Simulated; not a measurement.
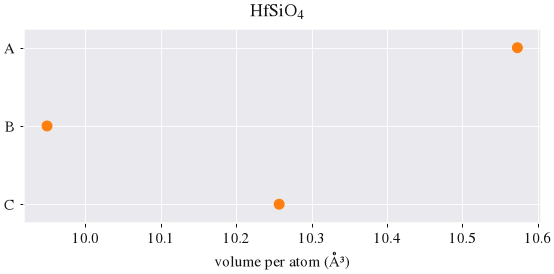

Plotted: volume per atom by functional for HfSiO₄. The labels are replaced by letters. In alphabetical order the cases are: PBE; PBEsol; r2SCAN.

Computed with an electronic-structure code: relaxed lattice of one prototype by several density functionals, zero stress, symmetry kept, spin-unpolarised plane waves.

- prototype: tetragonal host
- atoms in cell: 6
- periodic directions: 3

### Which letter stands for which functional?

A: PBE (10.6 Å³); B: PBEsol (9.9 Å³); C: r2SCAN (10.3 Å³).

Cost: 3 timed runs behind this (inputs of 6 atoms) took 23 to 68 s of wall time each, on 4 threads of Arm Neoverse V1. The machines were shared, and the program was a development build.
